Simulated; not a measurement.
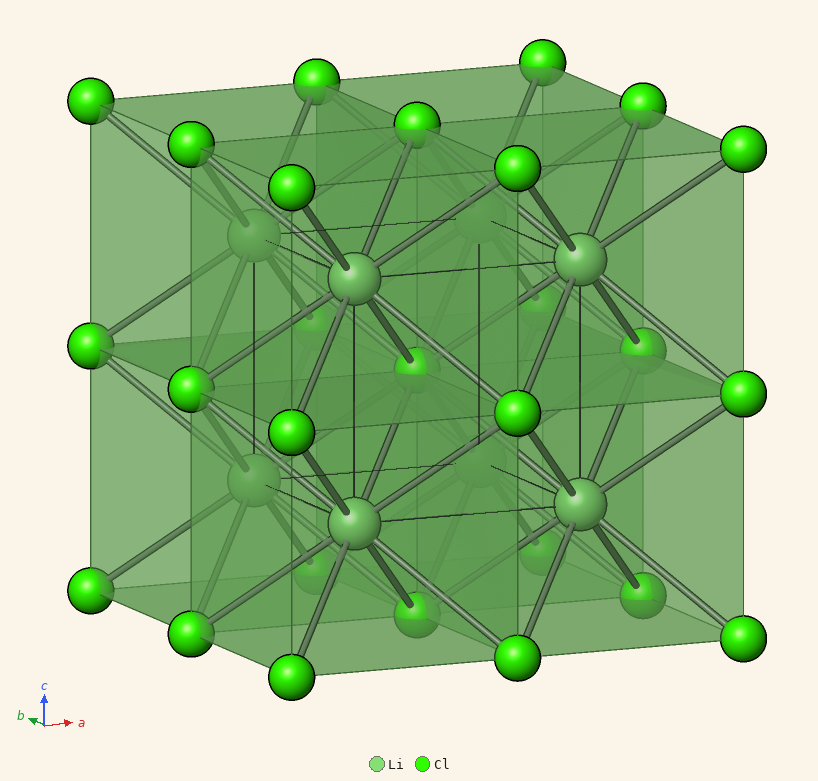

Structure drawing (polyhedral), viewed slightly off an axis. One unit cell is framed, with atoms on its boundary repeated. Some atoms of the next cells are drawn as well.

LiCl, a = 3.271 Å, b = 3.271 Å, c = 3.300 Å, α = 90.00°, β = 90.00°, γ = 90.00°. Strictly the space group is P4/mmm (No. 123, within 0.01 Å). It is a distorted form of a primitive cubic structure, space group Pm-3m (No. 221) within 0.25 Å: caesium chloride (CsCl, B2) type. Its origin is a structure type filled with these elements by a generator (whether the compound takes this form wasn't checked). The cell was then strained or its atoms displaced on purpose. A calculation with the program used it as input.

This one geometry was computed with an electronic-structure code (DFT, plane waves, PAW) at three levels of theory: PBE, HSE06 and r2SCAN. It was relaxed with r2SCAN and then strained.

Question: How does the band gap change with the level of theory?

Answer: PBE: a gap of 4.36 eV, indirect; r2SCAN: a gap of 5.19 eV, indirect; HSE06: a gap of 5.62 eV, indirect.

Question: Collect the results in a table.

Answer:
| level | cutoff (eV) | k-mesh of the run's cell | gap (eV) | pressure (GPa) |
| --- | --- | --- | --- | --- |
| PBE | 420 | 8×8×8 | 4.36 | 0.0 |
| HSE06 | 420 | 6×6×6 | 5.62 | -0.5 |
| r2SCAN | 500 | 8×8×8 | 5.19 | -0.3 |

Gaps are taken on the k-mesh, the band path or extra points of each run.

Wall time of the runs with 2 atoms in the input: PBE single point, 1.5 s; r2SCAN single point, 3 s; HSE06 single point, 41 s. They ran on 4 threads (processor not recorded). Launch command: `dft run input.yaml --threads 4 --pin off --max-ram 3686MiB --backend cpu --events-out ev --progress --plain --runs-dir out`. Each time covers all that its run computed. The program was a development build.
